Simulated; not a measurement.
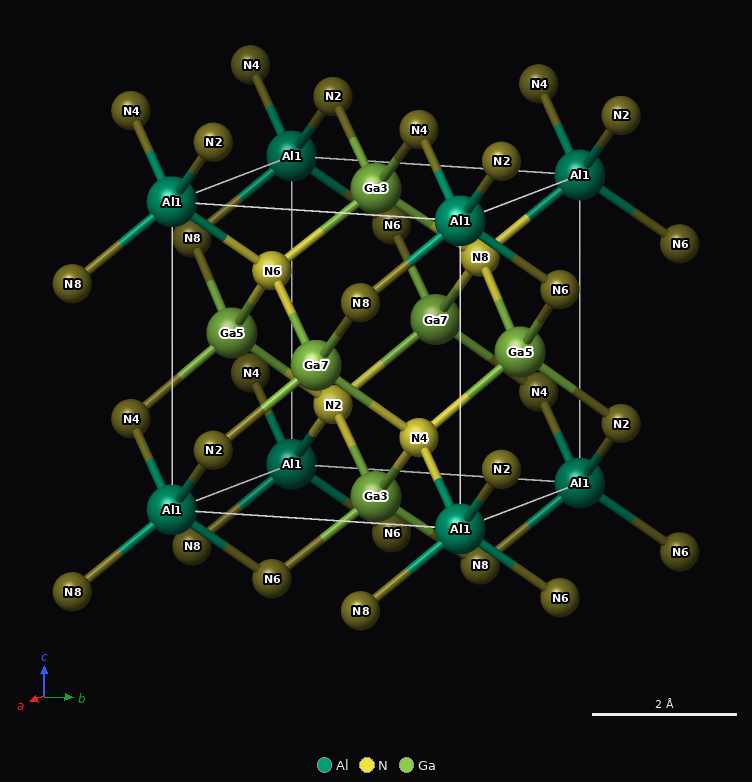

Fig. 1: The input geometry (ball-and-stick view of the cell of the calculation, seen slightly off an axis; neighbours outside the cell are drawn fainter; atoms are numbered from 1 in the order of the input).

# Single-point calculation, with input and output: AlGa3N4

The run: single-point calculation of AlGa3N4 (P-43m, 8 atoms in the cell). Method and program: DFT, PBE, plane waves, PAW, no spin polarisation.

The structure was built on a prototype by a generator; it need not be a known phase. The geometry comes from this level: r2SCAN (a point of a series of volumes). It belongs to a series of runs on one base structure; here: volume -8%. Figures and captions count atoms from 1; the log counts them from 0 in places.

## Log
```
Warning: basis.ecutwfc = 260 eV is below the records' recommended 420 eV, and the density's cutoff is lower with it unless basis.ecutrho_ratio is high enough to keep the records' density cutoff: compare with a run at a higher cutoff
scf.n_extra_bands = 6 over 31 filled bands (N_el = 62.0): the run solves 37 bands
Engine: dft, aarch64-unknown-linux-gnu
Pseudopotentials: kind: paw
Pseudopotential: Al, paw, valence charge 3, recommended cutoff 420 eV (normal), Al.paw
Pseudopotential: N, paw, valence charge 5, recommended cutoff 420 eV (normal), N.paw
Pseudopotential: Ga, paw, valence charge 13, recommended cutoff 420 eV (normal), Ga.paw
Functional definition: PBE
  parameter kappa = 0.804
  parameter beta = 0.06672455060314922
  exchange = pbe_x(kappa = kappa, mu = beta*pi^2/3)
  correlation = pbe_c(beta = beta)
Crystal: 8 atoms, lattice volume = 81.920 Å³
Basis set: ecut = 260 eV, 751 PW (Γ), exchange–correlation on 48×48×48 points (8 copies of the dense FFT grid, shifted against one another)
Bands: 37, of which v1, the nominal top of the filled ones, is band 31 counted from 1 (30 counted from 0)
Symmetry: 24 space group operations
Space group: P-43m (ITA 215), of the structure as read, at distance tolerance 4.3e-5 Å
k-points: 4 of 8
Non-local potential: Al, projectors of the file, l = 0: 2, l = 1: 2, l = 2: 1
Non-local potential: N, projectors of the file, l = 0: 2, l = 1: 2, l = 2: 1
Non-local potential: Ga, projectors of the file, l = 0: 2, l = 1: 2, l = 2: 3, l = 3: 1
PAW form: soft (Blöchl's): semilocal exchange-correlation on the pseudo side does not see the compensation charge
PAW one-centre angular grid: Al, 110 points (default); XC on 64 Gauss nodes
PAW one-centre angular grid: N, 110 points (default); XC on 64 Gauss nodes
PAW one-centre angular grid: Ga, 590 points (default); XC on 64 Gauss nodes
Initial density: superposition of atomic densities (neutral atoms: chi_scale 0, normalization atom), corrected by the library's trained network
Initial wavefunctions: pseudopotential atomic-orbital guess
Functional: x = pbe(κ = 0.804, μ = 0.2195149727645171), c = pbe(β = 0.06672455060314922)
SCF iter   1: F=—  HF=-13421.278658 eV  |F-HF|=—  |Δ(HF+E_count)|=         —  Δρ=2.31e-2  dr2=1.34e-1  ethr=1.77e-3  ⟨swp⟩=7.5  Hψ=604  notcnv=0
preconditioner: auto → Resta (q_TF=auto, 2.605 Å⁻¹)  ε∞=4.9  [insulator: Δε(μ)=2.602 eV  Ē_g=16.269 eV  σ=0.020 eV  W_gap=1.00  n_scr=26 (ndim 8)  ℏωp=32.3 eV  f_vac=0.001  D(μ)=0.00/eV (n_scr^D=0)  ε∞_Penn≈4.9]
SCF iter   2: F=—  HF=-13421.014215 eV  |F-HF|=—  |Δ(HF+E_count)|=   2.64e-1  Δρ=1.36e-2  dr2=5.68e-2  ethr=2.16e-4  ⟨swp⟩=2.0  Hψ=320  notcnv=0  defer=7
SCF iter   3: F=—  HF=-13421.023743 eV  |F-HF|=—  |Δ(HF+E_count)|=   9.53e-3  Δρ=6.05e-3  dr2=1.33e-2  ethr=9.17e-5  ⟨swp⟩=2.2  Hψ=204  notcnv=0  defer=7
SCF iter   4: F=—  HF=-13421.021542 eV  |F-HF|=—  |Δ(HF+E_count)|=   2.20e-3  Δρ=1.33e-3  dr2=1.23e-3  ethr=2.15e-5  ⟨swp⟩=2.0  Hψ=206  notcnv=0  defer=7
SCF iter   5: F=—  HF=-13421.021139 eV  |F-HF|=—  |Δ(HF+E_count)|=   4.02e-4  Δρ=2.94e-4  dr2=5.22e-5  ethr=1.98e-6  ⟨swp⟩=2.0  Hψ=252  notcnv=0  defer=7
SCF iter   6: F=—  HF=-13421.021431 eV  |F-HF|=—  |Δ(HF+E_count)|=   2.92e-4  Δρ=5.60e-5  dr2=1.82e-6  ethr=8.42e-8  ⟨swp⟩=2.0  Hψ=251  notcnv=0  defer=7
SCF iter   7: F=-13421.021432 eV  HF=-13421.021432 eV  |F-HF|=4.88e-8  |Δ(HF+E_count)|=   7.15e-7  Δρ=1.02e-5  dr2=7.45e-8  ethr=1.61e-10  ⟨swp⟩=8.5  Hψ=650  notcnv=0
SCF 1 converged in 7 iterations: F = -13421.021432 eV  dr2 = 7.45e-8
  greatest PAW one-centre occupation: 0.994 electrons in one spin orbital (limit 2), on the Ga atom at site 2 (counted from 0), in its partial waves of l = 2
SCF converged after 7 iterations
Free energy (F): -13421.021432 eV
Harris-Foulkes:  -13421.021432 eV  (|F-HF|=4.88e-8)
Internal energy: -13421.021432 eV  (E = F + TS)
E sigma→0 (E₀):  -13421.021432 eV
Fermi energy:    11.771189 eV
--- Per-component energies (eV) ---
  E_band       = 34.077394
  E_kinetic    = 928.666803
  E_local      = -6317.184658  (includes V_loc(G=0)·N_el)
  E_nonlocal   = 1503.026823
  E_hartree    = 2921.574128
  E_xc         = -496.833071
  E_vxc        = -521.599642  (∫ρ·V_xc dr)
  E_paw        = -6984.874795  (= ΣΔE_a)
  E_vpaw       = -1401.891611  (= ΣTr[D̂ρ^β])
  E_aug_tail   = -0.072232  (compensation charges beyond the density's cutoff)
  E_ewald      = -4975.324430
  E_smearing   = -0.000000  (= −TS)
  E_closure    = -0.000000  (closes the sum)
  Σ components = -13421.021432   (vs F -13421.021432, Δ=0.00e0)
--- Forces (eV/Å), atoms counted from 1 ---
  atom   1  Al     0.00000000     0.00000000     0.00000000
  atom   2  N     -0.32853553    -0.32853553    -0.32853553
  atom   3  Ga    -0.00000000    -0.00000000     0.00000000
  atom   4  N      0.32853553     0.32853553    -0.32853553
  atom   5  Ga    -0.00000000     0.00000000     0.00000000
  atom   6  N      0.32853553    -0.32853553     0.32853553
  atom   7  Ga     0.00000000     0.00000000    -0.00000000
  atom   8  N     -0.32853553     0.32853553     0.32853553
  max |Σ_I F_I| component: 1.11e-16 eV/Å
--- Stress (GPa, compression-positive) ---
       35.681858       0.000000      -0.000000
        0.000000      35.681858       0.000000
       -0.000000       0.000000      35.681858
  P = ⅓ Tr σ = 35.6819 GPa (356.819 kbar)
--- Band table (eV) ---
  k-point 0: bands = ["-6.1930", "-4.9411", "-4.9411", "-4.9411", "-3.6818", "-3.6818", "-3.6818", "-3.6790", "-3.5778", "-3.5778", "-3.4617", "-3.4617", "-3.4617", "-3.4015", "-3.4015", "-3.3619", "-1.5824", "-1.5824", "-1.5824", "3.8689", "3.8689", "4.7318", "7.6268", "7.6268", "7.6268", "7.6446", "7.6446", "7.6446", "10.4235", "10.4235", "10.4235", "13.0969", "13.8416", "13.8416", "13.8416", "17.3100", "17.3100"]
  k-point 1: bands = ["-5.4594", "-5.2864", "-4.9757", "-4.9757", "-3.6791", "-3.6791", "-3.6688", "-3.6379", "-3.6379", "-3.6001", "-3.5623", "-3.5607", "-3.4522", "-3.4420", "-3.4122", "-3.2816", "-3.1845", "-1.3593", "-1.3593", "4.5853", "4.9349", "6.0847", "6.3457", "6.5442", "6.5442", "6.7497", "7.3846", "8.6594", "8.6594", "8.9958", "8.9958", "15.5312", "15.6296", "16.8443", "16.8443", "18.6905", "18.7416"]
  k-point 2: bands = ["-5.2718", "-5.0922", "-5.0922", "-5.0450", "-3.6823", "-3.6823", "-3.6489", "-3.6385", "-3.6138", "-3.5112", "-3.5112", "-3.5082", "-3.4561", "-3.4561", "-3.4543", "-2.5773", "-2.4664", "-2.4664", "-2.1244", "4.6687", "4.6687", "4.8553", "5.4387", "6.8870", "6.9932", "6.9932", "7.0196", "9.2769", "9.3289", "9.3289", "9.7119", "17.5829", "17.8563", "17.8563", "17.9631", "18.0693", "18.5389"]
  k-point 3: bands = ["-5.2831", "-5.0636", "-5.0636", "-5.0636", "-3.6516", "-3.6516", "-3.6516", "-3.5974", "-3.5974", "-3.4292", "-3.4292", "-3.4292", "-3.3426", "-3.3426", "-3.3426", "-2.2158", "-2.2158", "-2.2158", "-1.6577", "2.8854", "2.8854", "2.8854", "3.5204", "9.3732", "9.3732", "9.3732", "9.6180", "9.6180", "9.7453", "9.7453", "9.7453", "15.8615", "15.8615", "15.8615", "17.1467", "19.9855", "19.9855"]
```

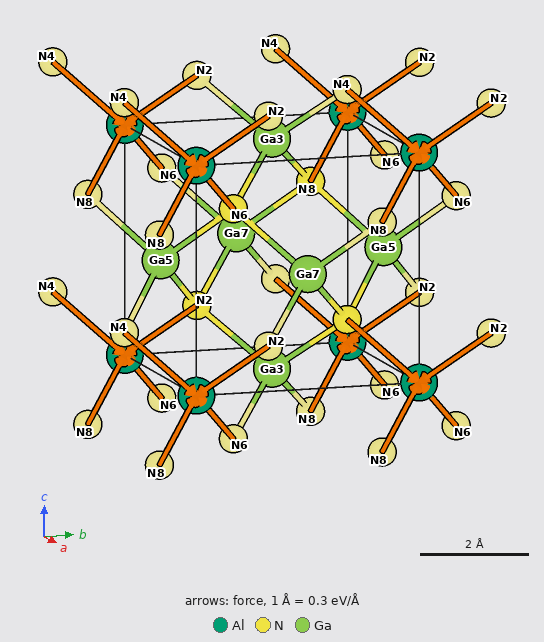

Fig. 2: Forces on the atoms as orange arrows (ball-and-stick view of the cell of the calculation, seen slightly off an axis; neighbours outside the cell are drawn fainter; atoms are numbered from 1 in the order of the input). The largest act on all 4 N atoms (0.57 eV/Å). 

This output came from the following input.

## The input
```yaml
crystal:
  lattice:
    - [4.3430607645, 0.0, 0.0]
    - [0.0, 4.3430607645, 0.0]
    - [0.0, 0.0, 4.3430607645]
  atoms:
    - { symbol: Al, position: [0.0, 0.0, 0.0] }
    - { symbol: "N", position: [0.2446591301, 0.2446591301, 0.2446591301] }
    - { symbol: Ga, position: [0.5, 0.5, 0.0] }
    - { symbol: "N", position: [0.7553408699, 0.7553408699, 0.2446591301] }
    - { symbol: Ga, position: [0.5, 0.0, 0.5] }
    - { symbol: "N", position: [0.7553408699, 0.2446591301, 0.7553408699] }
    - { symbol: Ga, position: [0.0, 0.5, 0.5] }
    - { symbol: "N", position: [0.2446591301, 0.7553408699, 0.7553408699] }
kpoints:
  mp_grid: { grid: [2, 2, 2] }
hamiltonian:
  xc: pbe
scf:
  occupations: { method: fermi_dirac, width: 0.02 }
  n_extra_bands: 6
output:
  forces: true
  stress: true
  eigenvalues: true
basis:
  ecutwfc: 260
```

Launched with:
```bash
dft run input.yaml --threads 2 --pin off --max-ram 3686MiB --backend cpu --events-out ev --progress --plain --runs-dir out
```

## Key numbers

```csv
quantity,value
outcome,converged
space group (tolerance 0.01 Å),P-43m (215)
electrons treated,62
free energy,−13421.0214 eV
Fermi energy,11.771 eV
gap on the k-point mesh,2.67 eV
pressure,35.68 GPa
largest force (length of the vector),0.569 eV/Å
hardware,"2 threads of Arm Neoverse V2, 24 GiB of memory available, shared host"
peak memory,0.28 GiB
```

## Notes

Warnings of the run: the cutoff is below the recommended one. The k-point mesh may be coarse for a cell of this size, so the results may not be converged.

Time and hardware: the PBE single point behind this (8 atoms in its input) took 0.39 s of wall time on 2 threads of Arm Neoverse V2. The machine was shared with other jobs. The program was a development build.
